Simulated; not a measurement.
System: Bi (space group Fd-3m).

Method: plane-wave DFT, scalar-relativistic PAW made under PBE with cores redone for the functional, no dispersion; the given relaxed cell is scaled uniformly, energy at zero smearing counts from the unscaled cell, pressure at the given Fermi-Dirac smearing is positive in compression. All runs: no spin polarisation.

wave cutoff 420 eV; smearing width 0.1 eV.

Settings that differ: RPBE: k mesh 8×8×8; PBEsol: k mesh 9×9×9; LDA: k mesh 9×9×9; BLYP: k mesh 8×8×8; V(given) differs: RPBE 50.26 Å³/atom, PBEsol 46.10 Å³/atom, LDA 44.91 Å³/atom, BLYP 51.53 Å³/atom.

Describe the result: the energy change per atom against V/V(given), with one curve for each functional. The cases: RPBE; PBEsol; LDA; BLYP.

The fitted equilibrium volumes, smallest first, are LDA 44.83, PBEsol 46.09, RPBE 50.31, BLYP 51.61 Å³/atom. The fitted bulk moduli, smallest first, are BLYP 24.9, RPBE 26.0, PBEsol 32.7, LDA 35.1 GPa.

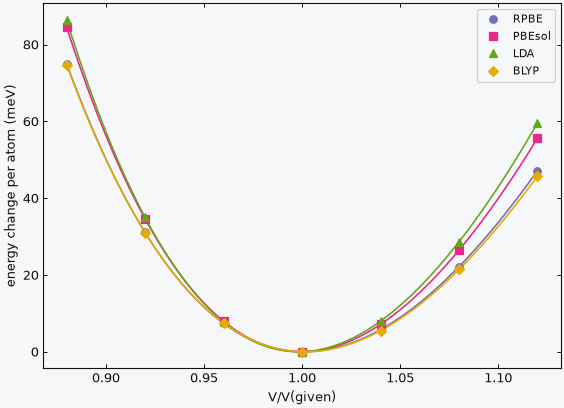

Timing: 28 timed runs behind this (inputs of 2 atoms) took 1.5 to 2.8 s of wall time each (median 1.8 s), on 2 threads of Arm Neoverse V1 (where recorded). Some hosts were shared, so the times are rough. The program was a development build.
